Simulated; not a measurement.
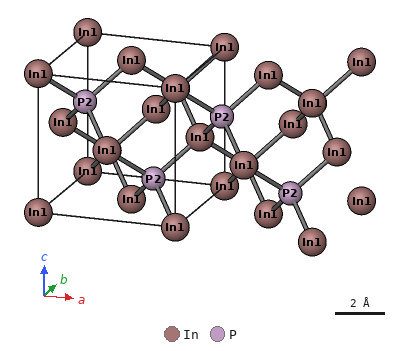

Crystalline InP (built on the zincblende type), before the relaxation. The picture is a ball-and-stick view of the conventional cell (4 times the calculation's cell), repeated 2 × 1 × 1 with one cell outlined, seen from a free direction. Lengths and directions refer to the drawn axes.

All numbers below come from DFT, r2SCAN, plane waves, PAW.

Input file:
```yaml
crystal:
  lattice:
    - [0.0, 2.9791929059, 2.9791929059]
    - [2.9791929059, 0.0, 2.9791929059]
    - [2.9791929059, 2.9791929059, 0.0]
  atoms:
    - { symbol: In, position: [0.0, 0.0, 0.0] }
    - { symbol: P, position: [0.25, 0.25, 0.25] }
kpoints:
  mp_grid: { grid: [6, 6, 6] }
hamiltonian:
  xc: r2scan
scf:
  occupations: { method: fermi_dirac, width: 0.02 }
relax:
  f_tol: 0.005
  cell: {}
```

Run as
```bash
dft run input.yaml --threads 4 --pin off --max-ram 7372MiB --backend cpu --events-out ev --progress --plain --runs-dir out
```

### Predict the outcome.

The energy falls by 3.7 meV per atom in 2 accepted moves (3 points after the start). All forces vanish by symmetry, so only the cell relaxes. Pressure: −1.68 GPa at the start and −0.03 GPa at the end. The SCF was repeated once at an unchanged geometry on a basis and grid sized afresh for the cell, which shifted the energy by 0.1 meV per atom at most. The atoms keep their places relative to the cell (all moves are under 0.005 Å). Cell: a = b = c 5.958 → 5.908 Å (−0.9 %). Volume −2.5 %. Near-neighbour distances that change, for instance: In1–P2 2.580 → 2.558 Å. The space group stays F-43m (No. 216). The run took 4.2 s on 4 threads of Arm Neoverse V1, on a shared host, peak memory 0.47 GiB.

History of the run:

| step | E − E(0), meV/atom | pressure, GPa | volume, Å³/atom | note |
| --- | --- | --- | --- | --- |
| 0 | 0.00 | -1.68 | 26.442 |  |
| 1 | -3.42 | 0.53 | 25.569 |  |
| 2 | -3.72 | -0.02 | 25.771 |  |
| 3 | -3.66 | -0.03 | 25.771 | same geometry, new basis |

Final geometry:

```
In P
1.0
     0.00000    2.95379    2.95379
     2.95379    0.00000    2.95379
     2.95379    2.95379    0.00000
In P
1 1
Direct
  0.00000 0.00000 0.00000
  0.25000 0.25000 0.25000
```

After the run, drawn alike:

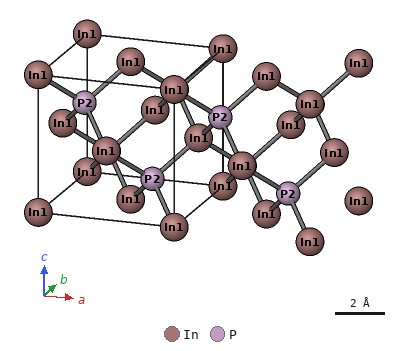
